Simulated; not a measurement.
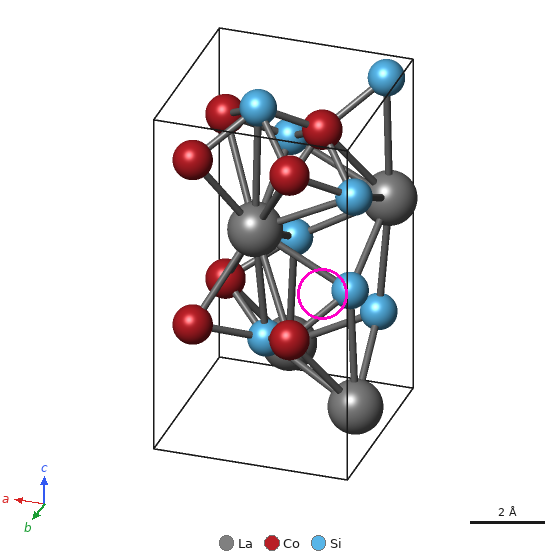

The image is a ball-and-stick drawing of a crystal, viewed from a general direction. Lines trace the edges of the supercell. The host is LaCo$_{2}$Si$_{2}$, in a cell of 20 sites, and the cell is neutral. A ring marks the defect's site.

> Name the defect and give its surroundings.

A cobalt vacancy. Around the empty site lie four Si at about 1.9 to 2.0 Å.

The atoms were relaxed in the host's cell with DFT PBEsol, scalar-relativistic, plane waves, PAW.

Timing: the PBEsol relaxation behind this (19 atoms in its input) took 2.4 min on 8 threads of Arm Neoverse V1, with a peak memory of 1.8 GiB. The machine was shared with other jobs. The program was a development build.
